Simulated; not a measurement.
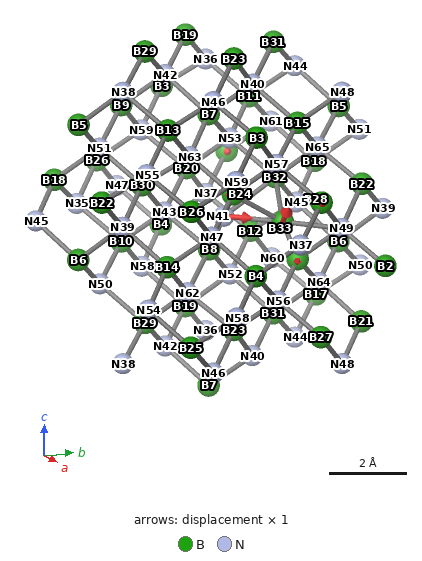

This is a relaxation of a defect cell of composition B₃₃N₃₂ (cell charge +2). The starting structure is drawn; red arrows show the displacements, at their true length.

The picture is a ball-and-stick view of the atoms within 5.0 Å of the atom that moves most (axes of the cell of the calculation (origin shifted)), seen slightly off an axis.

These are results of DFT, PBEsol, PAW, plane waves, not measurements. (plane-wave cutoff 420 eV; k-point mesh 1 × 1 × 1; mesh shifted by (0.25, 0.25, 0.25); collinear spin; atoms relaxed in a fixed cell; force threshold 0.03 eV/Å; at most 80 steps)

> What did the optimiser do to the structure, and how much energy did it gain?

The largest moves, 0.83 Å, are those of B and N atoms. Largest moves by element: N 0.83 Å, B 0.82 Å. The lattice vectors keep their values. Some distances before and after: N–N 1.711 → 2.543 Å, B–N 2.238 → 1.485 Å, B–B 2.300 → 3.023 Å, B–B 1.047 → 1.718 Å. New near contacts form: B–N (2.24 → 1.49 Å). Among the angles between lasting bonds that change: N–B–N 178.7° → 118.3°, B–B–N 119.0° → 170.6°, B–B–N 114.3° → 63.6°. Over 11 geometry steps the energy falls by 25.651 eV per cell of the calculation. The largest force component goes from 52 to 0.019 eV/Å.

Limits of the set-up: the periodic images lie only 7.2 Å apart, so the values are limited by the cell's size; the cell is charged, on a uniform background, and energies carry no finite-size correction.

The PBEsol relaxation behind this (65 atoms in its input) took 90 s of wall time on 7 threads of Arm Neoverse V2. Command: `dft run in.yaml --threads 7 --pin off --max-ram 13300MiB --runs-dir r --events-out ev --progress --plain`. The host was shared, and the program was a development build.
